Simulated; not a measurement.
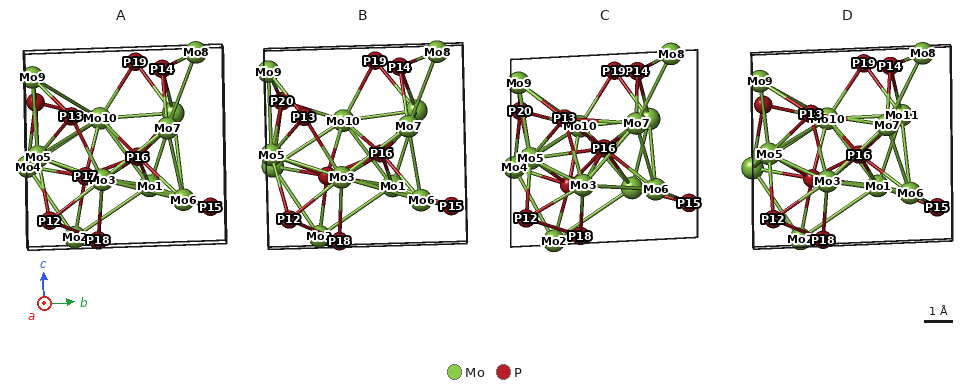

4 geometries from one relaxation of an amorphous cell of composition Mo11P9 (coarse preliminary run), in shuffled order. A ball-and-stick model of the cell of the calculation (origin shifted), seen along the a axis.

Case: the last frame of the dynamics.

The calculation used DFT PBE, scalar-relativistic, plane waves, PAW. Set-up: plane-wave cutoff 420 eV; k-point mesh 2 × 2 × 2; occupations gaussian; smearing width 0.1 eV; mesh shifted by (0.5, 0.5, 0.5); no spin polarisation; cell and atoms relaxed; force threshold 0.04 eV/Å; at most 70 steps.

Order the frames from highest to lowest energy.

C, D, A, B. They are steps 0, 4, 11, 27, at +3.822 eV per cell of the calculation, +0.438 eV per cell of the calculation, +0.153 eV per cell of the calculation relative to the last. Over 22 accepted moves (27 points after the start) the energy falls by 3.822 eV per cell of the calculation. Largest force component: 1.8 eV/Å at the start, 0.032 eV/Å at the end. The pressure goes from 23.47 to 0.09 GPa. The line search rejected the trial steps at points 7, 15, 17, 24 of the run, counted from 0. At 1 point the geometry stayed and the basis and grid were re-selected for the new cell (energy shift of 16.0 meV per cell of the calculation at most each time). The atom that moves furthest relative to the cell is P16 (0.68 Å along [−1 2 −1]). Largest moves by element: P 0.68 Å, Mo 0.58 Å. The drawn cell changes as follows: a 6.098 → 5.971 Å (−2.1 %), b 6.724 → 7.150 Å (+6.3 %), c 6.751 → 7.139 Å (+5.7 %), α 87.1° → 89.7°, β 86.8° → 88.6°, γ 91.5° → 91.8°; the volume changes by +10.4 %. Near-neighbour distances that change, for instance: Mo5–P16 2.673 → 3.983 Å, P13–P16 2.470 → 3.622 Å, Mo7–P13 2.611 → 3.761 Å, Mo6–Mo11 3.065 → 3.921 Å. Near contacts open, among them: Mo7–P13 (2.61 → 3.76 Å). Bond angles that change, for instance: Mo5–P17–P16 68.2° → 110.7°, Mo1–P17–Mo5 144.4° → 168.7°, Mo4–P13–Mo9 98.6° → 122.5°. The run took 4.6 min on 2 threads of Intel(R) Xeon(R) Processor @ 2.70GHz (shared host), peak memory 0.72 GiB.

Limits of the set-up: the k-point mesh may be coarse for a cell with partly filled bands; the periodic images lie only 6.1 Å apart, so the values are limited by the cell's size.
